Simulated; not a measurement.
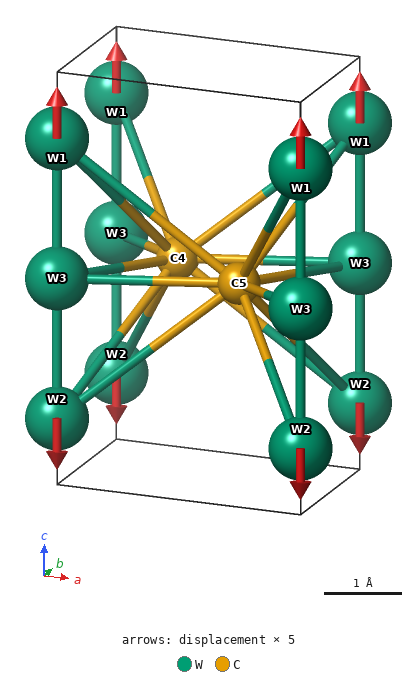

A relaxation of solid W$_{3}$C$_{2}$ (a generated structure, set up in P6/mmm) (coarse preliminary run). The starting structure is drawn; red arrows show the displacements (the part carried along by the change of the cell is left out), magnified 5 times.

A ball-and-stick model of the cell of the calculation, seen slightly off an axis.

Theory: DFT PBE, scalar-relativistic, plane waves, PAW. (plane-wave cutoff 420 eV; k-point mesh 6 × 6 × 4; occupations gaussian; smearing width 0.1 eV; no spin polarisation; cell and atoms relaxed; force threshold 0.04 eV/Å; at most 70 steps)

Question: What happened in the run?

Answer: After 13 accepted moves (15 points after the start) the energy has fallen by 4360 meV per atom. The largest force component goes from 6.6 to 0.031 eV/Å. The pressure goes from 99.58 to 0.09 GPa. The SCF was repeated twice at an unchanged geometry on a basis and grid sized afresh for the cell, which shifted the energy by 89.7 meV per atom at most. The largest moves relative to the cell, 0.14 Å, are those of W1 and W2. W2 goes along −c. C stays in place. The drawn cell changes as follows: a = b 4.201 → 3.582 Å (−14.7 %), c 5.456 → 7.790 Å (+42.8 %); the volume changes by +3.8 %. Among the contacts that change: W1–W3 1.852 → 2.781 Å, W1–W2 1.752 → 2.228 Å, W1–C4 3.052 → 3.466 Å, W3–C4 2.426 → 2.068 Å. Near contacts open, among them: W1–W3 (1.85 → 2.78 Å), W2–W3 (1.85 → 2.78 Å). The space group stays P6/mmm (No. 191). The run took 18 s on 1 thread of AMD EPYC 9R45 96-Core Processor (Zen 5), with other jobs on the host, peak memory 0.44 GiB.
